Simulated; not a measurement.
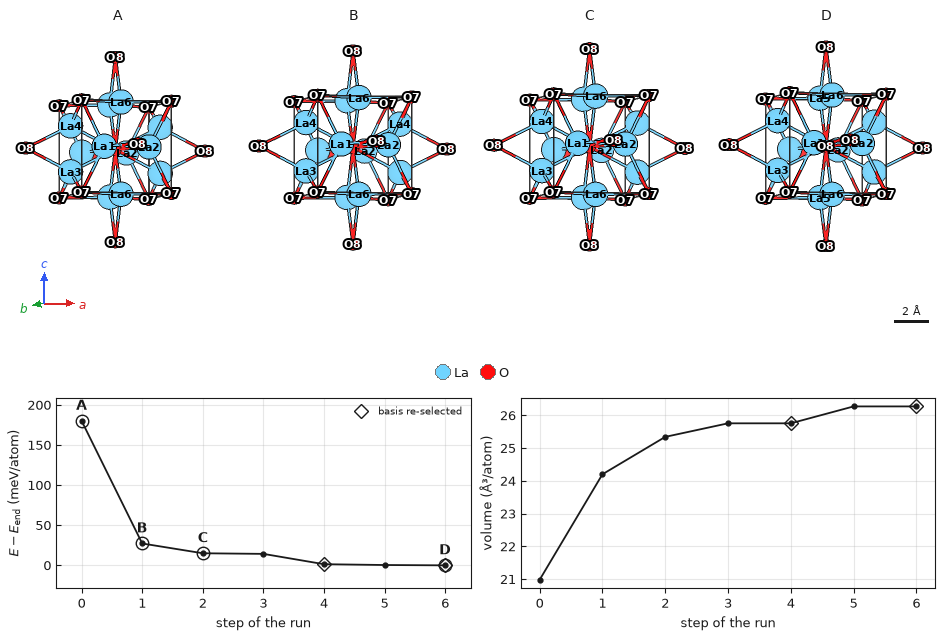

Frames of a relaxation of a crystal of La₃O (a generated structure, set up in Pm-3n) (coarse preliminary run), marked on the history of the run. A ball-and-stick model of the cell of the calculation, seen from a free direction.

The calculation used an electronic-structure code, DFT PBE, scalar-relativistic, plane waves, PAW.

Input
```yaml
crystal:
  lattice:
    - [5.51631788, 0.0, 0.0]
    - [0.0, 5.51631788, 0.0]
    - [0.0, 0.0, 5.51631788]
  atoms:
    - { symbol: La, position: [0.25, 0.0, 0.5] }
    - { symbol: La, position: [0.75, 0.0, 0.5] }
    - { symbol: La, position: [0.0, 0.5, 0.25] }
    - { symbol: La, position: [0.0, 0.5, 0.75] }
    - { symbol: La, position: [0.5, 0.75, 0.0] }
    - { symbol: La, position: [0.5, 0.25, 0.0] }
    - { symbol: O, position: [0.0, 0.0, 0.0] }
    - { symbol: O, position: [0.5, 0.5, 0.5] }
basis:
  ecutwfc: 420
kpoints:
  mp_grid: { grid: [4, 4, 4] }
hamiltonian:
  xc: pbe
scf:
  occupations: { method: gaussian, width: 0.1 }
  lower_state_search: "off"
output:
  forces: true
  stress: true
  eigenvalues: true
relax:
  adjacent_minimum: "off"
  f_tol: 0.04
  max_steps: 70
  cell: { stress_tol: 0.4 }
```

Run as
```bash
dft run input.yaml --threads 1 --pin off --max-ram 2560MiB --backend cpu --events-out ev --progress --plain --runs-dir out
```

### What happens along the run?

The energy falls by 180 meV per atom in 4 accepted moves (6 points after the start). All forces vanish by symmetry, so only the cell relaxes. Pressure: 13.38 GPa at the start and 0.13 GPa at the end. The SCF was repeated twice at an unchanged geometry on a basis and grid sized afresh for the cell, which shifted the energy by 12.9 meV per atom at most. No atom moves by more than 0.005 Å relative to the cell. The volume changes by +25.2 %, with a = b = c 5.516 → 5.946 Å (+7.8 %). Some distances before and after: La1–La3 3.378 → 3.641 Å, La1–O7 3.084 → 3.324 Å, La1–La2 2.758 → 2.973 Å. The space group stays Pm-3n (No. 223). The run took 37 s on 1 thread of Intel(R) Xeon(R) 6975P-C (Granite Rapids), on a shared host, peak memory 0.51 GiB. Energy changes below include the shifts from bases selected anew. From step 0 to 1: volume +15.3 %, energy −153 meV per atom. From step 1 to 2: volume +4.7 %, energy −12.2 meV per atom. From step 2 to 6: volume +3.7 %, energy −15.1 meV per atom.
